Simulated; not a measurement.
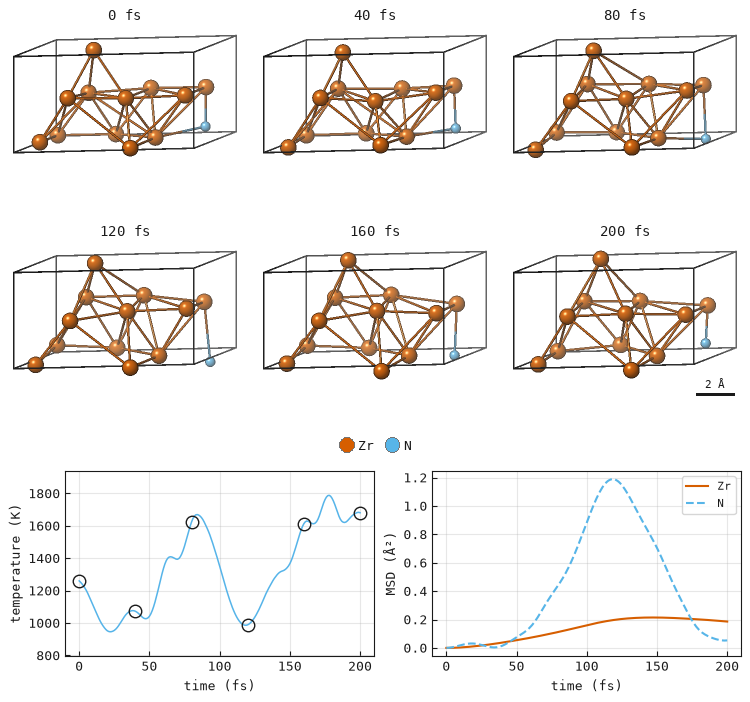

Molecular dynamics of Zr with an interstitial N (13 atoms in the cell), 200 fs long. It starts from the last geometry of an earlier run, with fresh velocities. Frames and the history of the run. The picture is a ball-and-stick view of the simulation cell, seen slightly off an axis. Bonds to atoms that aren't drawn are left out.

Method: DFT LDA, scalar-relativistic, plane waves, PAW. Set-up: plane-wave cutoff 420 eV; k-point mesh 3 × 2 × 3; Fermi-Dirac smearing 0.1 eV; Nosé-Hoover thermostat (NVT); set temperature 1260 K; time step 1 fs; thermostat time 50.0 fs.

Describe the run.

Answer. In the second half of the run the atoms are, in the root-mean-square, this far from where they began (common drift taken out): N 0.80 Å, Zr 0.45 Å. Against the typical shortest distance between atoms in the first frame, about 2.8 Å these are large excursions, but over 200 fs one can't yet tell strong vibration from the start of diffusion. Over the second half the temperature averages 1400 K (spread ±264 K). The potential energy still changes at the end, so equilibrium isn't shown. The potential energy in the second half lies on average 130 meV per atom above the first frame. The conserved quantity stays between 0 and 4.4 meV per atom of its start. A straight-line fit has a slope that amounts to +4.1 meV per atom over 200 fs (2.6 % of the mean kinetic energy), and the ripple about it is 0.7 % of the kinetic energy's fluctuation. That is tolerable for a short run, though not tight (an offset or drift over 2 % of the kinetic energy, or a ripple over 7 %). The self-consistency threshold is loose, so the forces are noisy.

Limits of the set-up: the cell has an odd number of electrons but was run without spin polarisation; the k-point mesh may be coarse for a cell with partly filled bands; the periodic images lie only 5.1 Å apart, so the values are limited by the cell's size.

The run took 7.2 min on 2 threads of Intel(R) Xeon(R) 6975P-C (Granite Rapids) (shared host), peak memory 0.94 GiB.
